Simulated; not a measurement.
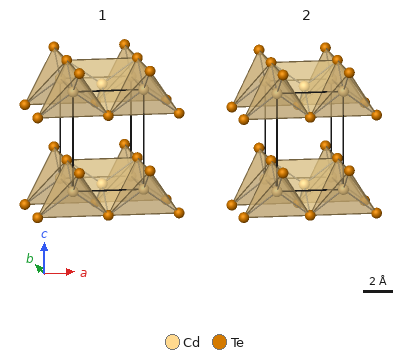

Two geometries of crystalline CdTe (a generated structure, set up in P4/nmm) (coarse preliminary run), drawn at one scale. One is the start of a relaxation, the other its converged end. The picture is a polyhedral view of the cell of the calculation, seen slightly off an axis.

Computed with an electronic-structure code, DFT PBE, scalar-relativistic, plane waves, PAW. Set-up: plane-wave cutoff 420 eV; k-point mesh 4 × 4 × 4; occupations gaussian; smearing width 0.1 eV; no spin polarisation; cell and atoms relaxed; force threshold 0.04 eV/Å; at most 70 steps.

Which geometry has the lower energy?

Structure 2 is the relaxed one. The largest moves relative to the cell, 0.025 Å, are those of Te atoms. Cd stays in place. Cell: a = b 4.997 → 4.692 Å (−6.1 %), c 7.067 → 6.942 Å (−1.8 %). Volume −13.4 %. Among the contacts that change: Cd–Te 3.060 → 2.933 Å. Among the angles between lasting bonds that change: Te–Cd–Te 109.5° → 106.2°, Cd–Te–Cd 109.5° → 106.2°. The space group stays P4/nmm (No. 129). The energy falls by 65.3 meV per atom in 3 accepted moves (4 points after the start). Largest force component: 0.76 eV/Å at the start, 0.024 eV/Å at the end. The pressure goes from −3.19 to −0.04 GPa. At 1 point the geometry stayed and the basis and grid were re-selected for the new cell (energy shift of 1.0 meV per atom at most each time). Cost: 37 s on 1 thread of Arm Neoverse V2, with other jobs on the host, peak memory 0.45 GiB.
